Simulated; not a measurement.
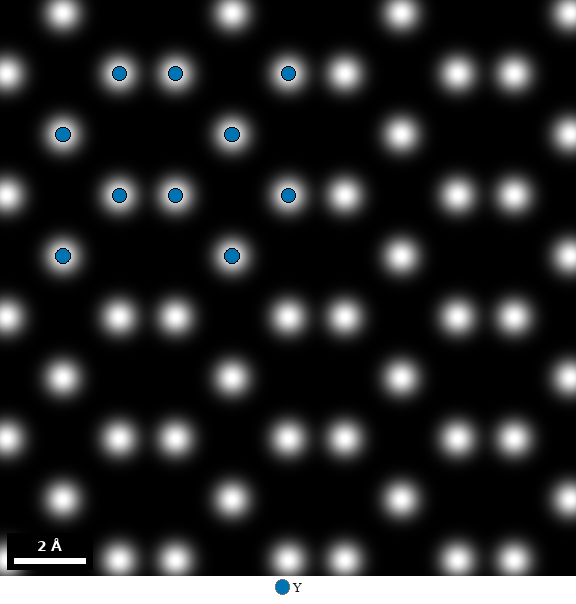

HAADF-like image of Y (P6/mmm, No. 191) along [100]. The image is simulated as a sum over atoms of Z^1.7, blurred by a 0.77 Å probe (no channelling). Structure used: the geometry given to an electronic-structure calculation, possibly off equilibrium; the starting structure was generated, so it need not be a known form of this composition.

Coloured dots in one corner mark the columns of the model.

> Interpret the image.

The columns repeat on a rectangular net of 3.41 × 4.74 Å (plane group p2mm). All columns are alike (Y). The shortest distance between visible columns is 1.58 Å in projection. Along the beam the structure repeats every 5.48 Å (by the cell; the image doesn't show it).

Timing: the run behind this (3 atoms in its input) took 2.7 s (wall time) on 2 threads (processor not recorded). The program was a development build.
